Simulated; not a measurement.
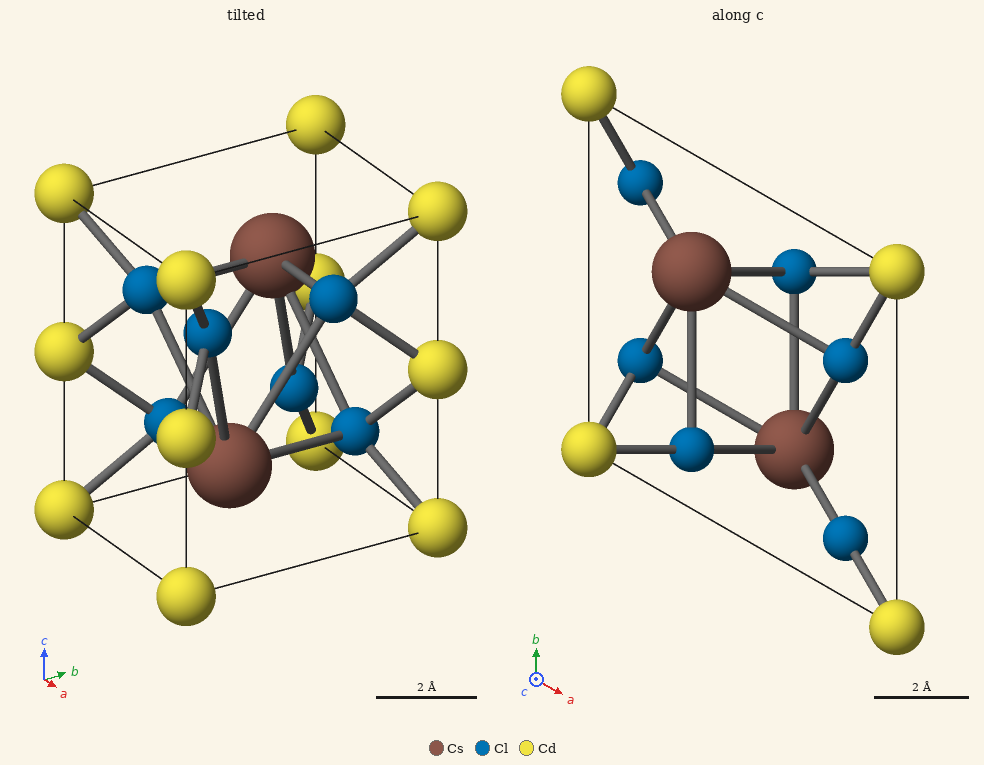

The figure gives a ball-and-stick picture of the atoms, viewed slightly off an axis and along the c axis. The conventional unit cell is drawn as a box. Cell: a = 7.62 Å, b = 7.62 Å, c = 6.52 Å, α = 90.00°, β = 90.00°, γ = 120.00°.

Note that this is a generated cell, made by putting these elements into a known structure type (the compound may or may not exist in this form), and that it hasn't been relaxed. It was run through an electronic-structure code as a DFT input.

Q: State composition, symmetry and coordination.

A: The stoichiometry is CsCdCl$_{3}$. Its lattice is primitive hexagonal, its space group P6_3/mmc (No. 194). The cell has 10 atoms, namely 2 Cs, 2 Cd, 6 Cl. Around each Cs lie twelve Cl in an anticuboctahedral arrangement at about 3.8 to 3.9 Å. The Cl atoms are each bonded to four Cs and two Cd in a distorted octahedral arrangement (about 3.8 to 3.9 Å to Cs, 2.7 Å to Cd). Cd is linked to six Cl in an octahedral arrangement at about 2.7 Å. With all bonds counted the structure is a three-dimensional framework. Leaving out the bonds to Cs, what remains is CdCl3 chains along [001].

Electronic-structure method: unnamed code, DFT, PAW plane waves, r2SCAN. Parameters: an energy cutoff of 500 eV, Brillouin-zone sampling on a 4×4×4 mesh, Fermi-Dirac smearing of 0.1 eV, no spin polarisation.

Q: Is the electronic structure metallic or gapped?

A: An insulator at this level, with a gap of 3.94 eV on the k-mesh.

Q: How charged are the atoms, by the Bader scheme?

A: Cs +0.90 e; Cd +1.19 e; Cl -0.70 e.

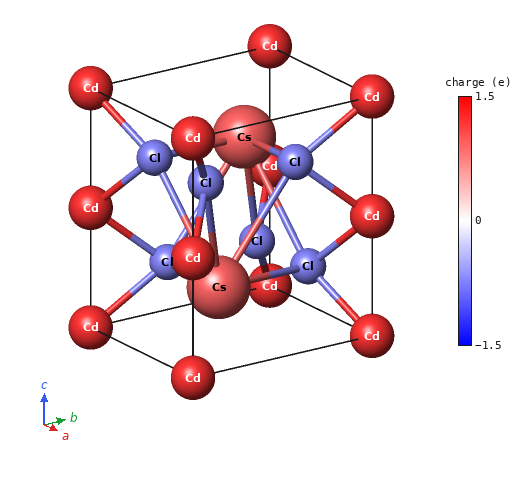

The atoms coloured by those charges. The run's cell of 10 atoms is drawn.

Q: Can this geometry be taken as optimised?

A: No. The largest force is 0.71 eV/Å, on Cl. The pressure is -2.6 GPa, so the cell would contract.

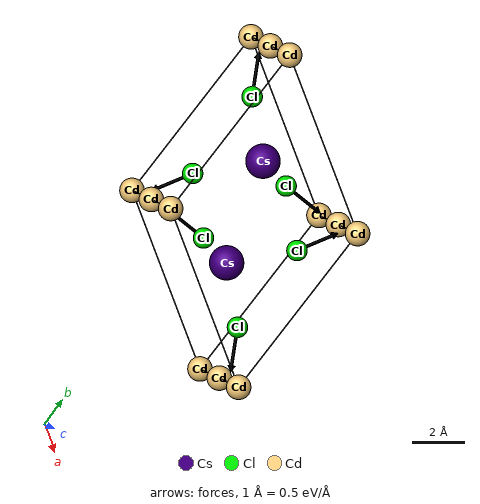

The forces as arrows. The run's cell of 10 atoms is drawn.

Run time: the run behind this (10 atoms in its input) took 2.8 min of wall time on one thread (processor not recorded). The program was a development build.
